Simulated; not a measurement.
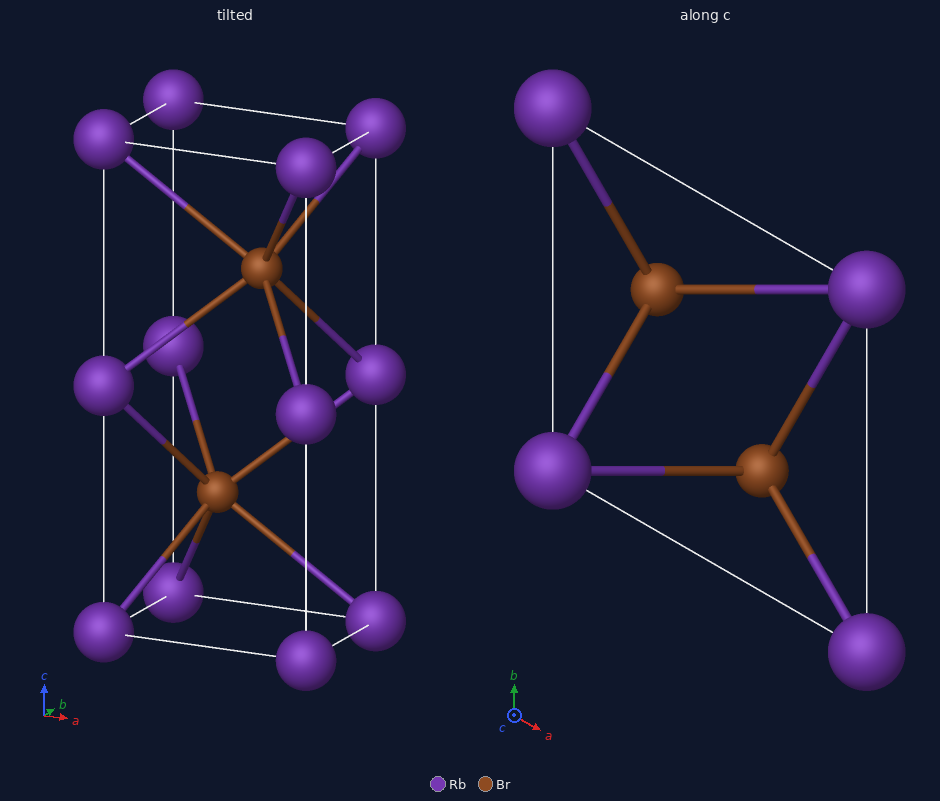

Crystal structure, ball-and-stick style, seen slightly off an axis and along the c axis. The parallelepiped is the conventional unit cell.

RbBr, nickel arsenide (NiAs) type, space group P6_3/mmc (No. 194), a = 4.771 Å, b = 4.771 Å, c = 8.410 Å, α = 90.00°, β = 90.00°, γ = 120.00°. The model was built from a structure type filled with these elements by a generator (whether the compound takes this form wasn't checked). Earlier steps of the study may have refined or changed the cell and positions. A calculation with the program used it as input.

This one geometry was computed with an electronic-structure code (DFT, plane waves, PAW) at six levels of theory: LC-wPBE, r2SCAN, PBE with spin-orbit coupling, PBE, PBE0 and HSE06. It was relaxed beforehand with r2SCAN.

Q: How does the band gap change with the level of theory?

A: PBE with spin-orbit coupling: a gap of 4.07 eV, direct; PBE: a gap of 4.23 eV, direct; r2SCAN: a gap of 4.84 eV, direct; HSE06: a gap of 5.39 eV, direct; PBE0: a gap of 6.10 eV, direct; LC-wPBE: a gap of 10.48 eV, direct.

Q: Collect the results in a table.

A:
| level | cutoff (eV) | k-mesh of the run's cell | gap (eV) | pressure (GPa) |
| --- | --- | --- | --- | --- |
| LC-wPBE | 420 | 6×6×2 | 10.48 | 0.2 |
| r2SCAN | 500 | 6×6×4 | 4.84 | 0.0 |
| PBE with spin-orbit coupling | 420 | 6×6×4 | 4.07 | 0.6 |
| PBE | 420 | 6×6×4 | 4.23 | 0.6 |
| PBE0 | 420 | 6×6×2 | 6.10 | 0.3 |
| HSE06 | 420 | 6×6×2 | 5.39 | 0.3 |

Gaps are taken on the k-mesh or band path of each run.

Timing: 6 timed runs behind this (inputs of 4 atoms) took 5 to 78 s of wall time each (median 35 s), on 2 threads of Arm Neoverse V2. For example: PBE band structure, 5 s; r2SCAN single point, 5.5 s; LC-wPBE single point, 49 s; HSE06 single point, 75 s; PBE0 single point, 78 s. The times give a sense of scale, and aren't a controlled comparison. The hosts were shared with other jobs. The program was a development build.
